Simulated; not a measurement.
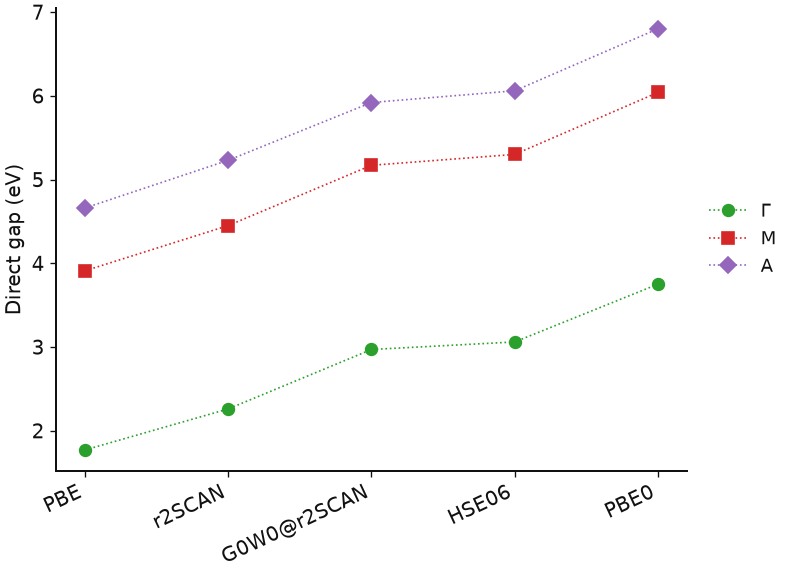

Direct gap at each named k point, by several methods on one cell of NiAs-type GaN, space group P6_3/mmc, 4 atoms in the cell, relaxed with r2SCAN; a = 2.967 Å, c = 5.033 Å (hexagonal axes). All runs are without spin-orbit coupling and carry no moments. The cell is at 8 GPa in PBE. The smallest gap is indirect or lies off these points.

| method | program | Γ (eV) | M (eV) | A (eV) |
| --- | --- | --- | --- | --- |
| PBE | unnamed code | 1.77 | 3.91 | 4.66 |
| r2SCAN | unnamed code | 2.26 | 4.45 | 5.23 |
| G0W0@r2SCAN | unnamed code | 2.97 | 5.17 | 5.92 |
| HSE06 | unnamed code | 3.06 | 5.30 | 6.06 |
| PBE0 | unnamed code | 3.75 | 6.04 | 6.80 |

> One method is left out: G0W0@HSE06. Predict its row. It was run as: HSE06, built-in PAW set, 6×6×4 k mesh, 420 eV cutoff, fixed occupations, G0W0 with empty bands 144, screening cutoff 140 eV and frequency treatment contour deformation.

It starts from HSE06, whose row gives 3.06 eV at Γ. G0W0@HSE06 gives 3.30 eV at Γ, 5.51 eV at M and 6.24 eV at A, which is +0.24 eV from HSE06 at Γ.

> Does G0W0@HSE06 open these direct gaps by one amount over HSE06?

The shifts are +0.24 eV at Γ, +0.21 eV at M and +0.18 eV at A, and at points that aren't plotted +0.17 eV (L), +0.19 eV (K) and +0.21 eV (H): over the named points that both runs hold, a spread of 0.06 eV on a mean of 0.20 eV, so one shift describes them only roughly.

> How do the methods rank at Γ?

From low to high: PBE 1.77, r2SCAN 2.26, G0W0@r2SCAN 2.97, HSE06 3.06, G0W0@HSE06 3.30, PBE0 3.75 eV. Too close to rank are G0W0@r2SCAN against HSE06 (different cutoffs).

Settings. PBE: built-in PAW set, 12×12×6 k mesh, 420 eV cutoff, Fermi-Dirac smearing of 0.02 eV. r2SCAN: built-in PAW set, 12×12×6 k mesh, 500 eV cutoff, fixed occupations. G0W0@r2SCAN: r2SCAN, built-in PAW set, 6×6×4 k mesh, 500 eV cutoff, fixed occupations, G0W0 with empty bands 144, screening cutoff 140 eV and frequency treatment contour deformation. HSE06: built-in PAW set, 6×6×4 k mesh, 420 eV cutoff, fixed occupations. PBE0: built-in PAW set, 6×6×4 k mesh, 420 eV cutoff, fixed occupations.

These are six of the 11 methods that were run on this cell. The usual form of GaN is wurtzite. r2SCAN, G0W0@r2SCAN, HSE06, G0W0@HSE06 and PBE0: the PAW data sets were made with another functional. LDA, GGA and most meta-GGA functionals understate gaps. G0W0@r2SCAN and G0W0@HSE06: the filled d shell of Ga makes GW gaps converge slowly, so they lie under their value at the basis limit. G0W0@r2SCAN and G0W0@HSE06: the k mesh is thin for GW. HSE06 and PBE0: the k mesh is thin for exact exchange. Over all k points computed the smallest gap is 1.33 eV in PBE, 1.90 eV in r2SCAN, 2.37 eV in G0W0@r2SCAN, 2.67 eV in HSE06, 2.73 eV in G0W0@HSE06 and 3.37 eV in PBE0. The GW values are at finite bands, cutoffs and mesh, short of the basis limit.

Cost: 6 timed runs behind this (inputs of 4 atoms) needed 1.2 to 81 s of wall time each (median 26 s), on 2 threads of Intel Xeon 6975P-C (Granite Rapids), where recorded. Among them: PBE band structure, 1.2 s; r2SCAN single point, 1.9 s; PBE0 single point, 24 s; HSE06 single point, 28 s. Launch command of the longest: `dft run input.yaml --threads 2 --pin off --max-ram 3686MiB --backend cpu --events-out ev --progress --plain --runs-dir out`. The times give a sense of scale, and aren't a controlled comparison. Some hosts were shared with other jobs. The program was a development build.
